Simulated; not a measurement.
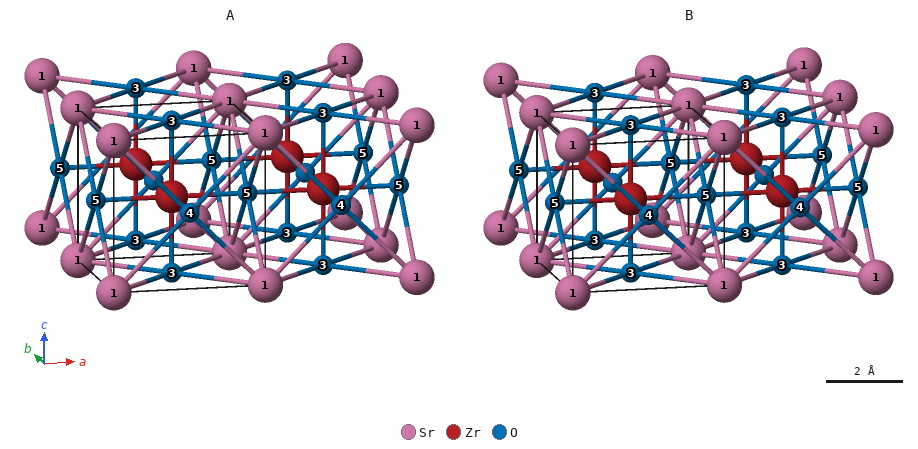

Two geometries of crystalline SrZrO₃ (built on the cubic perovskite type) at its r2SCAN-relaxed geometry: one is the relaxed structure, the other was perturbed away from it. The picture is a ball-and-stick view of the cell of the calculation, repeated 2 × 2 × 1 with one cell outlined, seen slightly off an axis.

The calculation used DFT, r2SCAN, plane waves, PAW. (plane-wave cutoff 500 eV; k-point mesh 6 × 6 × 6; occupations fixed; no spin polarisation)

Question: Which is the distorted one, and what does the distortion cost?

Answer: Structure B is the perturbed one. The cell is strained by −3.0 % along c and none across it (volume −3.0 %). The atoms were relaxed with r2SCAN under that strain, and this is a single point on that geometry. The energy rises by 15.2 meV per atom. The pressure goes from 0.0 to 5.7 GPa. The principal stresses (compression positive) are 12.0 GPa along c and 2.5 GPa across it. All forces vanish by symmetry. Among the bonded contacts that change: O–Zr 2.074 → 2.012 to 2.074 Å, O–Sr 2.933 → 2.889 to 2.933 Å. The space group (tolerance 0.01 Å) goes from Pm-3m (No. 221) to P4/mmm (No. 123).

Run times: of two timed runs behind this (r2SCAN single point; inputs of 5 atoms), the shorter took 2.4 s of wall time and the longer 4.2 s, on 2 threads of AMD EPYC 7R13 (Zen 3). Launch command: `dft run input.yaml --threads 2 --pin off --max-ram 20275MiB --backend cpu --events-out ev --progress --plain --runs-dir out`. The hosts were shared, and the program was a development build.
